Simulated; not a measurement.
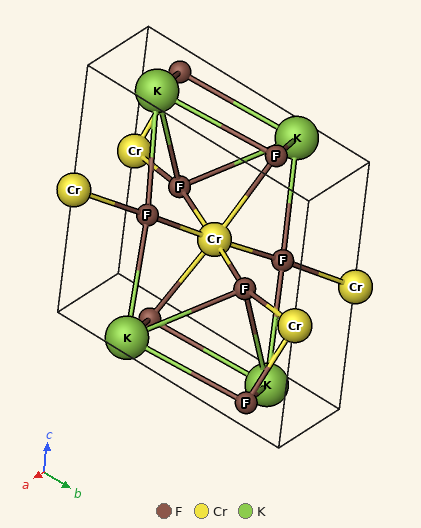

Drawn in the ball-and-stick manner and seen slightly off an axis. The wireframe shows the cell (the run's own, in a reduced setting).

```cif
data_structure
_symmetry_space_group_name_H-M 'P 1'
_symmetry_Int_Tables_number 1
_cell_length_a 5.4496
_cell_length_b 5.6299
_cell_length_c 5.6837
_cell_angle_alpha 114.162
_cell_angle_beta 118.412
_cell_angle_gamma 94.633
_cell_volume 131.43
loop_
_atom_site_label
_atom_site_type_symbol
_atom_site_fract_x
_atom_site_fract_y
_atom_site_fract_z
_atom_site_occupancy
F1 F 0.19218 0.20147 0.95661 1
F2 F 0.79510 0.79200 0.03652 1
F3 F 0.73429 0.26577 0.49782 1
F4 F 0.27309 0.74986 0.50743 1
F5 F 0.72451 0.71071 0.44234 1
F6 F 0.27668 0.27873 0.54759 1
Cr1 Cr 0.99541 0.00453 0.49691 1
K1 K 0.23496 0.73751 0.99070 1
K2 K 0.75500 0.24718 0.99401 1
Cr2 Cr 0.49728 0.50438 0.49295 1
```

Results below were computed with an electronic-structure code, DFT, PAW plane waves, PBE+U; the settings were plane-wave cutoff 420 eV, k-points about 0.35 Å⁻¹ apart, Fermi-Dirac smearing of 0.1 eV, U_eff = 1.55 eV on Cr d, collinear spins.

> Predict the magnetic state of this cell.

In the lowest state found: ferromagnetic (within this cell). Site moments: 2 Cr +2.9 to +3.0 μB. The net spin moment of the whole cell is 8.0 μB, including what lies between the atoms and on sites without an arrow.

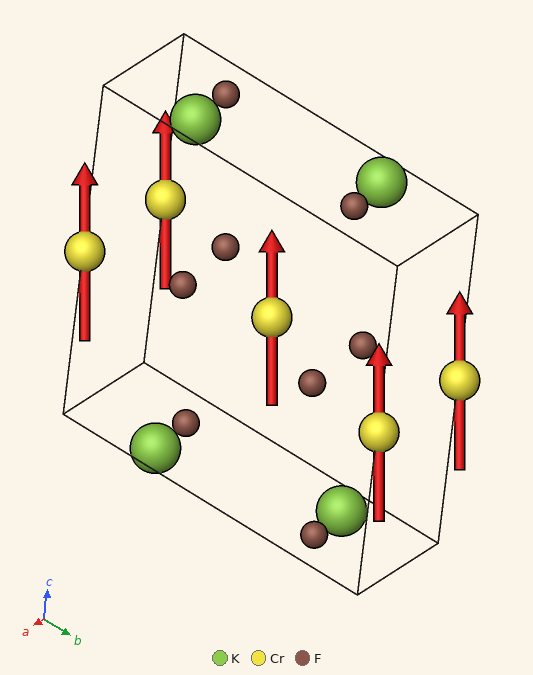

Arrows are the site magnetic moments above 0.25 μB (those induced on non-metal atoms are left out); longer means larger, and red and blue are up and down (without spin-orbit coupling the axis itself is arbitrary).

This is a known structure type with the cell strained and the atoms shaken on purpose, not relaxed. It was the input of a calculation with the program.

At this level of theory the cell isn't at rest (compressed, at 14 GPa and force components up to 1.4 eV/Å), so its distances can differ from those at equilibrium, the more so the softer the solid, and its magnetic state may change on relaxation.

The run behind this (10 atoms in its input) needed 87 s of wall time on 2 threads (processor not recorded). The program was a development build.
